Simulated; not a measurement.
# Molecular dynamics, with input and output: GeSi (part 3 of 4)

GeSi (Pm-3m, 16 atoms in the cell); DFT, PBEsol, plane waves, PAW, no spin polarisation; cutoff 420 eV, 2×2×2 k-mesh, Fermi–Dirac smearing of 0.039 eV. The structure was built on a prototype by a generator. The geometry comes from this level: r2SCAN. It belongs to a series of runs on one base structure; here: npt_langevin at 450 K.

Geometry of the input (Å; fractional positions):
```
6.4203  0.0000  0.0000
0.0000  6.4203  0.0000
0.0000  0.0000  6.4203
Ge 0.0000  0.0000  0.0000
Si 0.2500  0.2500  0.2500
Ge 0.0000  0.0000  0.5000
Si 0.2500  0.2500  0.7500
Ge 0.0000  0.5000  0.0000
Si 0.2500  0.7500  0.2500
Ge 0.0000  0.5000  0.5000
Si 0.2500  0.7500  0.7500
Ge 0.5000  0.0000  0.0000
Si 0.7500  0.2500  0.2500
Ge 0.5000  0.0000  0.5000
Si 0.7500  0.2500  0.7500
Ge 0.5000  0.5000  0.0000
Si 0.7500  0.7500  0.2500
Ge 0.5000  0.5000  0.5000
Si 0.7500  0.7500  0.7500
```

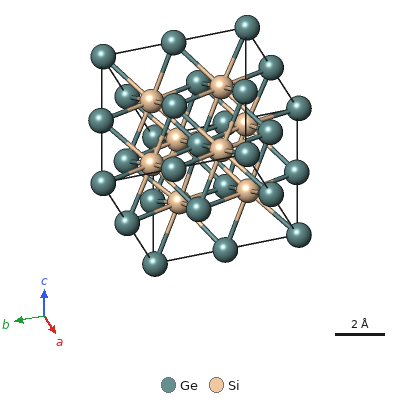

*The geometry at step 17 of the log (ball-and-stick view of the cell of the calculation, seen at an oblique angle).*

## Trajectory as extended XYZ, continued
```
16
Lattice="6.4070 0.0000 0.0000 0.0000 6.4070 0.0000 0.0000 0.0000 6.4070" Properties=species:S:1:pos:R:3:forces:R:3 step=7 time_fs=7.0 energy=-38995.17086 temperature=396.1 pressure_GPa=-2.37
Ge    0.0094   -0.0235    0.0060    0.0237  -0.0060   0.0475
Si    1.6079    1.6240    1.6124   -0.0365  -0.0118  -0.1544
Ge   -0.0019    0.0157    3.1856   -0.0096  -0.0169   0.1786
Si    1.6115    1.6202    4.7992   -0.0789  -0.0814  -0.0118
Ge   -0.0196    3.1957   -0.0267    0.1614  -0.0095   0.1695
Si    1.6315    4.7835    1.6309   -0.0673   0.0632  -0.1398
Ge    0.0028    3.1919    3.1960    0.0207  -0.0381   0.1020
Si    1.6050    4.7839    4.7990   -0.0636   0.1264  -0.0672
Ge    3.2034    0.0014   -0.0025    0.0099  -0.0679   0.1007
Si    4.8013    1.6215    1.5834   -0.0079  -0.0502  -0.0451
Ge    3.2037    0.0239    3.1912    0.0702  -0.0531   0.1098
Si    4.7796    1.6295    4.8501    0.0717  -0.1495  -0.1792
Ge    3.2080    3.2199   -0.0058   -0.0935   0.0074   0.2071
Si    4.8365    4.7694    1.6672   -0.0667   0.1167  -0.1804
Ge    3.2072    3.2079    3.2265    0.0438  -0.0376   0.0119
Si    4.7996    4.7688    4.8364    0.0223   0.2083  -0.1492
16
Lattice="6.3964 0.0000 0.0000 0.0000 6.3964 0.0000 0.0000 0.0000 6.3964" Properties=species:S:1:pos:R:3:forces:R:3 step=9 time_fs=9.0 energy=-38995.16800 temperature=389.4 pressure_GPa=-1.87
Ge    0.0136   -0.0297    0.0053    0.0234  -0.0061   0.0639
Si    1.6054    1.6284    1.6158   -0.0431  -0.0241  -0.2070
Ge   -0.0034    0.0189    3.1744    0.0005  -0.0131   0.2313
Si    1.6144    1.6245    4.7933   -0.1130  -0.1196  -0.0206
Ge   -0.0249    3.1879   -0.0335    0.2017  -0.0184   0.2231
Si    1.6346    4.7716    1.6347   -0.0732   0.0924  -0.1819
Ge    0.0054    3.1854    3.1876    0.0222  -0.0652   0.1410
Si    1.5988    4.7691    4.7873   -0.0665   0.1766  -0.0790
Ge    3.1982    0.0036   -0.0021    0.0039  -0.0995   0.1281
Si    4.7929    1.6195    1.5782   -0.0005  -0.0597  -0.0701
Ge    3.2014    0.0317    3.1831    0.0682  -0.0844   0.1401
Si    4.7640    1.6331    4.8531    0.1080  -0.1951  -0.2259
Ge    3.2035    3.2191   -0.0066   -0.1236   0.0187   0.2781
Si    4.8379    4.7500    1.6828   -0.0891   0.1597  -0.2457
Ge    3.2036    3.2021    3.2285    0.0528  -0.0384   0.0079
Si    4.7910    4.7527    4.8354    0.0285   0.2761  -0.1833
16
Lattice="6.3907 0.0000 0.0000 0.0000 6.3907 0.0000 0.0000 0.0000 6.3907" Properties=species:S:1:pos:R:3:forces:R:3 step=10 time_fs=10.0 energy=-38995.16352 temperature=403.5 pressure_GPa=-1.58
Ge    0.0162   -0.0330    0.0044    0.0201  -0.0029   0.0739
Si    1.6041    1.6308    1.6167   -0.0458  -0.0324  -0.2323
Ge   -0.0043    0.0200    3.1682    0.0082  -0.0106   0.2573
Si    1.6154    1.6267    4.7900   -0.1297  -0.1428  -0.0258
Ge   -0.0273    3.1841   -0.0371    0.2195  -0.0231   0.2523
Si    1.6365    4.7663    1.6357   -0.0780   0.1060  -0.2006
Ge    0.0069    3.1817    3.1830    0.0249  -0.0772   0.1610
Si    1.5959    4.7615    4.7817   -0.0679   0.2021  -0.0875
Ge    3.1955    0.0048   -0.0016    0.0016  -0.1123   0.1408
Si    4.7886    1.6176    1.5764    0.0045  -0.0651  -0.0864
Ge    3.2005    0.0353    3.1790    0.0633  -0.0979   0.1562
Si    4.7557    1.6357    4.8537    0.1282  -0.2213  -0.2476
Ge    3.2010    3.2188   -0.0071   -0.1379   0.0239   0.3154
Si    4.8374    4.7392    1.6909   -0.0979   0.1828  -0.2819
Ge    3.2017    3.1992    3.2293    0.0543  -0.0385   0.0057
Si    4.7866    4.7457    4.8345    0.0324   0.3094  -0.2006
16
Lattice="6.3847 0.0000 0.0000 0.0000 6.3847 0.0000 0.0000 0.0000 6.3847" Properties=species:S:1:pos:R:3:forces:R:3 step=11 time_fs=11.0 energy=-38995.15636 temperature=407.0 pressure_GPa=-1.27
Ge    0.0192   -0.0362    0.0033    0.0138   0.0015   0.0841
Si    1.6036    1.6327    1.6168   -0.0515  -0.0414  -0.2547
Ge   -0.0052    0.0209    3.1620    0.0163  -0.0078   0.2826
Si    1.6164    1.6291    4.7869   -0.1479  -0.1687  -0.0342
Ge   -0.0292    3.1804   -0.0406    0.2364  -0.0286   0.2816
Si    1.6385    4.7606    1.6359   -0.0846   0.1215  -0.2165
Ge    0.0087    3.1776    3.1780    0.0288  -0.0903   0.1830
Si    1.5938    4.7536    4.7763   -0.0724   0.2294  -0.0991
Ge    3.1927    0.0058   -0.0009    0.0019  -0.1247   0.1522
Si    4.7840    1.6157    1.5743    0.0120  -0.0723  -0.1017
Ge    3.1995    0.0389    3.1743    0.0586  -0.1111   0.1738
Si    4.7465    1.6390    4.8541    0.1511  -0.2516  -0.2710
Ge    3.1984    3.2184   -0.0076   -0.1517   0.0291   0.3546
Si    4.8364    4.7274    1.6987   -0.1056   0.2095  -0.3176
Ge    3.1994    3.1964    3.2298    0.0558  -0.0393   0.0029
Si    4.7817    4.7386    4.8337    0.0390   0.3449  -0.2201
16
Lattice="6.3719 0.0000 0.0000 0.0000 6.3719 0.0000 0.0000 0.0000 6.3719" Properties=species:S:1:pos:R:3:forces:R:3 step=13 time_fs=13.0 energy=-38995.13314 temperature=402.4 pressure_GPa=-0.61
Ge    0.0258   -0.0432    0.0016   -0.0020   0.0188   0.1017
Si    1.6035    1.6356    1.6155   -0.0704  -0.0622  -0.2921
Ge   -0.0073    0.0220    3.1499    0.0369  -0.0002   0.3340
Si    1.6196    1.6339    4.7811   -0.1942  -0.2255  -0.0560
Ge   -0.0322    3.1737   -0.0481    0.2732  -0.0465   0.3382
Si    1.6420    4.7477    1.6347   -0.1018   0.1551  -0.2389
Ge    0.0121    3.1690    3.1668    0.0436  -0.1190   0.2337
Si    1.5918    4.7391    4.7667   -0.0912   0.2841  -0.1319
Ge    3.1863    0.0077    0.0011    0.0113  -0.1459   0.1712
Si    4.7742    1.6117    1.5700    0.0284  -0.0889  -0.1299
Ge    3.1971    0.0449    3.1642    0.0526  -0.1372   0.2101
Si    4.7279    1.6459    4.8540    0.1989  -0.3204  -0.3196
Ge    3.1931    3.2177   -0.0086   -0.1743   0.0379   0.4370
Si    4.8347    4.7032    1.7122   -0.1276   0.2667  -0.3833
Ge    3.1935    3.1904    3.2309    0.0645  -0.0389  -0.0071
Si    4.7718    4.7237    4.8320    0.0519   0.4221  -0.2671
16
Lattice="6.3657 0.0000 0.0000 0.0000 6.3657 0.0000 0.0000 0.0000 6.3657" Properties=species:S:1:pos:R:3:forces:R:3 step=14 time_fs=14.0 energy=-38995.11741 temperature=396.7 pressure_GPa=-0.28
Ge    0.0290   -0.0469    0.0008   -0.0115   0.0309   0.1099
Si    1.6035    1.6375    1.6140   -0.0785  -0.0765  -0.3075
Ge   -0.0082    0.0227    3.1435    0.0468   0.0063   0.3593
Si    1.6204    1.6371    4.7780   -0.2155  -0.2579  -0.0679
Ge   -0.0334    3.1702   -0.0523    0.2910  -0.0518   0.3646
Si    1.6433    4.7417    1.6334   -0.1083   0.1691  -0.2462
Ge    0.0138    3.1648    3.1607    0.0522  -0.1310   0.2621
Si    1.5914    4.7340    4.7620   -0.1013   0.3058  -0.1503
Ge    3.1829    0.0086    0.0022    0.0177  -0.1531   0.1794
Si    4.7698    1.6103    1.5676    0.0345  -0.0996  -0.1417
Ge    3.1959    0.0476    3.1589    0.0506  -0.1464   0.2275
Si    4.7190    1.6489    4.8543    0.2209  -0.3580  -0.3458
Ge    3.1904    3.2173   -0.0090   -0.1840   0.0459   0.4772
Si    4.8342    4.6917    1.7186   -0.1428   0.2936  -0.4147
Ge    3.1903    3.1873    3.2318    0.0707  -0.0356  -0.0141
Si    4.7672    4.7169    4.8311    0.0572   0.4583  -0.2918
16
Lattice="6.3552 0.0000 0.0000 0.0000 6.3552 0.0000 0.0000 0.0000 6.3552" Properties=species:S:1:pos:R:3:forces:R:3 step=16 time_fs=16.0 energy=-38995.07760 temperature=392.0 pressure_GPa=0.30
Ge    0.0353   -0.0538   -0.0023   -0.0328   0.0535   0.1290
Si    1.6045    1.6415    1.6104   -0.0967  -0.1059  -0.3297
Ge   -0.0104    0.0233    3.1320    0.0733   0.0248   0.4052
Si    1.6220    1.6438    4.7734   -0.2538  -0.3222  -0.0946
Ge   -0.0360    3.1641   -0.0602    0.3278  -0.0596   0.4198
Si    1.6448    4.7309    1.6303   -0.1192   0.1985  -0.2535
Ge    0.0166    3.1576    3.1505    0.0738  -0.1604   0.3130
Si    1.5904    4.7250    4.7544   -0.1151   0.3493  -0.1903
Ge    3.1761    0.0109    0.0042    0.0344  -0.1685   0.1901
Si    4.7631    1.6075    1.5630    0.0445  -0.1202  -0.1615
Ge    3.1950    0.0528    3.1486    0.0420  -0.1645   0.2647
Si    4.7031    1.6560    4.8578    0.2568  -0.4365  -0.4016
Ge    3.1863    3.2188   -0.0089   -0.2011   0.0638   0.5529
Si    4.8335    4.6718    1.7321   -0.1760   0.3440  -0.4781
Ge    3.1845    3.1813    3.2344    0.0827  -0.0284  -0.0287
Si    4.7607    4.7044    4.8289    0.0593   0.5325  -0.3369
16
Lattice="6.3508 0.0000 0.0000 0.0000 6.3508 0.0000 0.0000 0.0000 6.3508" Properties=species:S:1:pos:R:3:forces:R:3 step=17 time_fs=17.0 energy=-38995.05356 temperature=402.9 pressure_GPa=0.58
Ge    0.0379   -0.0574   -0.0042   -0.0423   0.0663   0.1381
Si    1.6050    1.6444    1.6088   -0.1055  -0.1242  -0.3418
Ge   -0.0115    0.0234    3.1261    0.0867   0.0373   0.4290
Si    1.6226    1.6474    4.7711   -0.2725  -0.3551  -0.1054
Ge   -0.0374    3.1618   -0.0635    0.3480  -0.0641   0.4448
Si    1.6453    4.7264    1.6294   -0.1226   0.2130  -0.2585
Ge    0.0183    3.1547    3.1460    0.0834  -0.1771   0.3415
Si    1.5904    4.7212    4.7509   -0.1211   0.3703  -0.2088
Ge    3.1725    0.0123    0.0052    0.0420  -0.1758   0.1944
Si    4.7604    1.6066    1.5610    0.0494  -0.1325  -0.1710
Ge    3.1950    0.0547    3.1436    0.0381  -0.1711   0.2846
Si    4.6960    1.6590    4.8614    0.2731  -0.4753  -0.4315
Ge    3.1847    3.2203   -0.0083   -0.2103   0.0743   0.5873
Si    4.8335    4.6626    1.7395   -0.1953   0.3689  -0.5108
Ge    3.1820    3.1777    3.2360    0.0911  -0.0243  -0.0333
Si    4.7582    4.6986    4.8279    0.0578   0.5693  -0.3588
16
Lattice="6.3426 0.0000 0.0000 0.0000 6.3426 0.0000 0.0000 0.0000 6.3426" Properties=species:S:1:pos:R:3:forces:R:3 step=19 time_fs=19.0 energy=-38994.99963 temperature=438.6 pressure_GPa=1.12
Ge    0.0430   -0.0659   -0.0076   -0.0635   0.0958   0.1529
Si    1.6041    1.6511    1.6059   -0.1111  -0.1684  -0.3633
Ge   -0.0142    0.0241    3.1143    0.1125   0.0602   0.4758
Si    1.6221    1.6538    4.7671   -0.3039  -0.4247  -0.1261
Ge   -0.0399    3.1578   -0.0700    0.3826  -0.0665   0.4867
Si    1.6471    4.7176    1.6267   -0.1323   0.2421  -0.2610
Ge    0.0217    3.1485    3.1370    0.0987  -0.2019   0.4001
Si    1.5910    4.7134    4.7438   -0.1351   0.4132  -0.2459
Ge    3.1654    0.0147    0.0067    0.0552  -0.1842   0.2030
Si    4.7569    1.6066    1.5551    0.0510  -0.1653  -0.1816
Ge    3.1949    0.0576    3.1333    0.0297  -0.1701   0.3195
Si    4.6810    1.6656    4.8699    0.3074  -0.5567  -0.4929
Ge    3.1809    3.2235   -0.0064   -0.2264   0.0969   0.6522
Si    4.8325    4.6454    1.7554   -0.2318   0.4151  -0.5741
Ge    3.1772    3.1710    3.2404    0.1082  -0.0227  -0.0465
Si    4.7528    4.6888    4.8258    0.0588   0.6371  -0.3988
16
Lattice="6.3384 0.0000 0.0000 0.0000 6.3384 0.0000 0.0000 0.0000 6.3384" Properties=species:S:1:pos:R:3:forces:R:3 step=20 time_fs=20.0 energy=-38994.96997 temperature=444.2 pressure_GPa=1.40
Ge    0.0457   -0.0703   -0.0093   -0.0770   0.1101   0.1592
Si    1.6031    1.6544    1.6039   -0.1088  -0.1900  -0.3685
Ge   -0.0154    0.0248    3.1082    0.1268   0.0687   0.4978
Si    1.6210    1.6569    4.7661   -0.3148  -0.4603  -0.1403
Ge   -0.0411    3.1558   -0.0732    0.3962  -0.0656   0.5066
Si    1.6476    4.7135    1.6243   -0.1367   0.2555  -0.2568
Ge    0.0233    3.1449    3.1328    0.1069  -0.2123   0.4263
Si    1.5917    4.7086    4.7401   -0.1432   0.4378  -0.2657
Ge    3.1617    0.0161    0.0072    0.0626  -0.1883   0.2060
Si    4.7555    1.6068    1.5511    0.0488  -0.1817  -0.1834
Ge    3.1953    0.0590    3.1277    0.0210  -0.1656   0.3342
Si    4.6732    1.6688    4.8730    0.3238  -0.5962  -0.5215
Ge    3.1787    3.2250   -0.0052   -0.2320   0.1070   0.6851
Si    4.8309    4.6367    1.7640   -0.2481   0.4380  -0.6048
Ge    3.1743    3.1683    3.2428    0.1140  -0.0274  -0.0570
Si    4.7498    4.6841    4.8247    0.0605   0.6703  -0.4172
16
Lattice="6.3341 0.0000 0.0000 0.0000 6.3341 0.0000 0.0000 0.0000 6.3341" Properties=species:S:1:pos:R:3:forces:R:3 step=21 time_fs=21.0 energy=-38994.93974 temperature=438.4 pressure_GPa=1.68
Ge    0.0486   -0.0745   -0.0109   -0.0933   0.1232   0.1621
Si    1.6019    1.6578    1.6018   -0.1035  -0.2086  -0.3692
Ge   -0.0164    0.0253    3.1020    0.1400   0.0793   0.5200
Si    1.6196    1.6598    4.7661   -0.3231  -0.4927  -0.1576
Ge   -0.0421    3.1537   -0.0764    0.4069  -0.0626   0.5222
Si    1.6482    4.7109    1.6212   -0.1407   0.2615  -0.2484
Ge    0.0247    3.1414    3.1283    0.1176  -0.2226   0.4522
Si    1.5924    4.7043    4.7363   -0.1511   0.4588  -0.2854
Ge    3.1580    0.0177    0.0076    0.0711  -0.1916   0.2057
Si    4.7543    1.6075    1.5465    0.0450  -0.1969  -0.1815
Ge    3.1960    0.0602    3.1219    0.0118  -0.1571   0.3476
Si    4.6654    1.6713    4.8755    0.3396  -0.6304  -0.5486
Ge    3.1764    3.2269   -0.0041   -0.2357   0.1160   0.7162
Si    4.8293    4.6283    1.7722   -0.2656   0.4575  -0.6339
Ge    3.1713    3.1658    3.2450    0.1168  -0.0343  -0.0689
Si    4.7466    4.6792    4.8230    0.0642   0.7007  -0.4326
16
Lattice="6.3267 0.0000 0.0000 0.0000 6.3267 0.0000 0.0000 0.0000 6.3267" Properties=species:S:1:pos:R:3:forces:R:3 step=23 time_fs=23.0 energy=-38994.88334 temperature=367.7 pressure_GPa=2.12
Ge    0.0547   -0.0824   -0.0128   -0.1307   0.1510   0.1578
Si    1.5993    1.6651    1.5972   -0.0840  -0.2373  -0.3584
Ge   -0.0185    0.0270    3.0901    0.1586   0.1011   0.5621
Si    1.6143    1.6639    4.7662   -0.3246  -0.5413  -0.1881
Ge   -0.0429    3.1502   -0.0813    0.4205  -0.0535   0.5332
Si    1.6490    4.7090    1.6148   -0.1394   0.2545  -0.2208
Ge    0.0277    3.1358    3.1198    0.1347  -0.2353   0.4988
Si    1.5947    4.6999    4.7296   -0.1596   0.4772  -0.3230
Ge    3.1524    0.0209    0.0089    0.0855  -0.1937   0.1910
Si    4.7523    1.6097    1.5363    0.0344  -0.2169  -0.1652
Ge    3.1974    0.0618    3.1106   -0.0051  -0.1339   0.3690
Si    4.6500    1.6765    4.8808    0.3712  -0.6864  -0.5974
Ge    3.1718    3.2310   -0.0014   -0.2467   0.1357   0.7662
Si    4.8271    4.6143    1.7857   -0.3043   0.4776  -0.6729
Ge    3.1659    3.1606    3.2494    0.1173  -0.0428  -0.0939
Si    4.7410    4.6700    4.8206    0.0722   0.7440  -0.4584
16
Lattice="6.3235 0.0000 0.0000 0.0000 6.3235 0.0000 0.0000 0.0000 6.3235" Properties=species:S:1:pos:R:3:forces:R:3 step=24 time_fs=24.0 energy=-38994.85783 temperature=344.9 pressure_GPa=2.32
Ge    0.0573   -0.0864   -0.0134   -0.1492   0.1652   0.1517
Si    1.5977    1.6685    1.5949   -0.0691  -0.2479  -0.3500
Ge   -0.0190    0.0279    3.0847    0.1631   0.1091   0.5796
Si    1.6113    1.6651    4.7655   -0.3210  -0.5583  -0.1959
Ge   -0.0432    3.1486   -0.0830    0.4272  -0.0488   0.5289
Si    1.6484    4.7081    1.6113   -0.1323   0.2473  -0.2023
Ge    0.0293    3.1331    3.1162    0.1372  -0.2373   0.5189
Si    1.5958    4.6991    4.7265   -0.1597   0.4794  -0.3380
Ge    3.1498    0.0226    0.0101    0.0896  -0.1942   0.1790
Si    4.7519    1.6108    1.5311    0.0274  -0.2230  -0.1510
Ge    3.1984    0.0628    3.1052   -0.0135  -0.1241   0.3745
Si    4.6428    1.6788    4.8838    0.3860  -0.7089  -0.6193
Ge    3.1700    3.2332    0.0001   -0.2571   0.1441   0.7858
Si    4.8263    4.6081    1.7915   -0.3238   0.4819  -0.6817
Ge    3.1632    3.1579    3.2520    0.1179  -0.0440  -0.1099
Si    4.7382    4.6661    4.8202    0.0772   0.7596  -0.4701
16
Lattice="6.3171 0.0000 0.0000 0.0000 6.3171 0.0000 0.0000 0.0000 6.3171" Properties=species:S:1:pos:R:3:forces:R:3 step=26 time_fs=26.0 energy=-38994.80921 temperature=315.7 pressure_GPa=2.75
Ge    0.0624   -0.0938   -0.0145   -0.1841   0.1941   0.1388
Si    1.5952    1.6764    1.5903   -0.0390  -0.2690  -0.3320
Ge   -0.0194    0.0291    3.0752    0.1733   0.1272   0.6100
Si    1.6057    1.6651    4.7640   -0.3140  -0.5849  -0.2063
Ge   -0.0433    3.1458   -0.0862    0.4415  -0.0446   0.5174
Si    1.6468    4.7076    1.6039   -0.1175   0.2271  -0.1608
Ge    0.0329    3.1274    3.1094    0.1421  -0.2399   0.5579
Si    1.5984    4.6968    4.7200   -0.1591   0.4821  -0.3640
Ge    3.1445    0.0258    0.0136    0.1049  -0.1923   0.1516
Si    4.7533    1.6127    1.5213    0.0028  -0.2327  -0.1220
Ge    3.1999    0.0641    3.0954   -0.0246  -0.1043   0.3815
Si    4.6294    1.6819    4.8885    0.4084  -0.7457  -0.6556
Ge    3.1669    3.2379    0.0034   -0.2682   0.1556   0.8187
Si    4.8254    4.5969    1.8019   -0.3713   0.4836  -0.6945
Ge    3.1574    3.1521    3.2572    0.1297  -0.0425  -0.1473
Si    4.7348    4.6583    4.8194    0.0751   0.7864  -0.4933
```

Time and hardware: the PBEsol dynamics run behind this (16 atoms in its input) took 2.7 min on 4 threads of Arm Neoverse N1, with a peak memory of 1.1 GiB. Launch command: `dft run input.yaml --threads 4 --pin off --max-ram 3686MiB --backend cpu --events-out ev --progress --plain --runs-dir out`. The host was shared, so the time is rough. The program was a development build.
